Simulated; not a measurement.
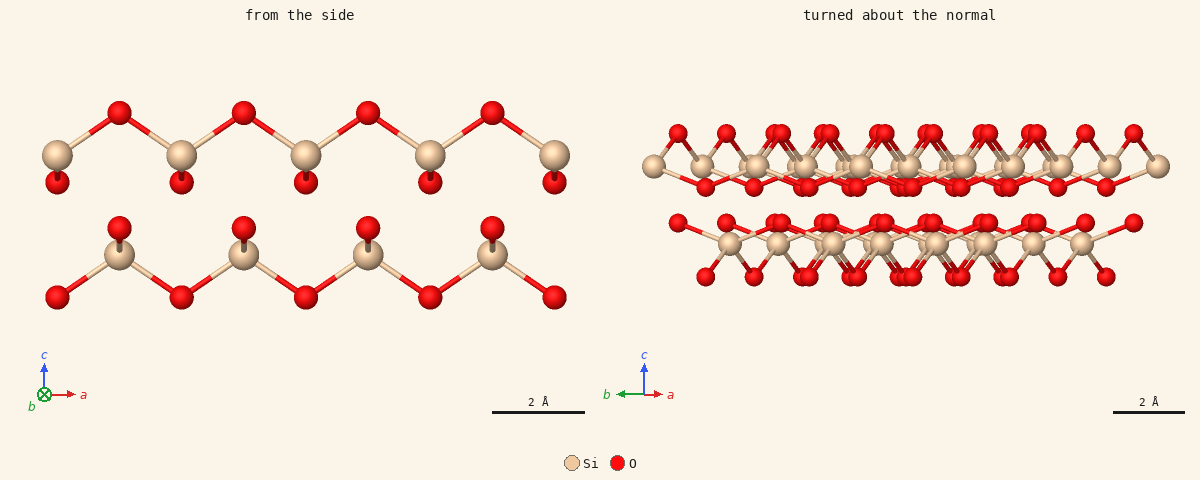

A ball-and-stick picture of a periodic slab, seen from the side and turned about the normal. The surface normal points up in side views; the vacuum is left out. 4×3 cells are drawn in the plane, with atoms at the edges repeated.

The cell holds 2 Si, 4 O.

**Which species face the vacuum on either side?**

The top face ends in O, the bottom face in O. The two faces are alike.

**How far does the slab extend along the normal?**

About 4.0 Å from the lowest to the highest atom.

Provenance: a structure type filled with these elements by a generator (whether the compound takes this form wasn't checked). A relaxation with the program, DFT PBE+D3(BJ), scalar-relativistic, plane waves, PAW gave the geometry drawn.

Timing: the PBE+D3(BJ) cell relaxation behind this (6 atoms in its input) took 87 s of wall time on one thread of Intel Xeon Platinum 8375C (Ice Lake), with a peak memory of 0.61 GiB. The host was shared, and the program was a development build.
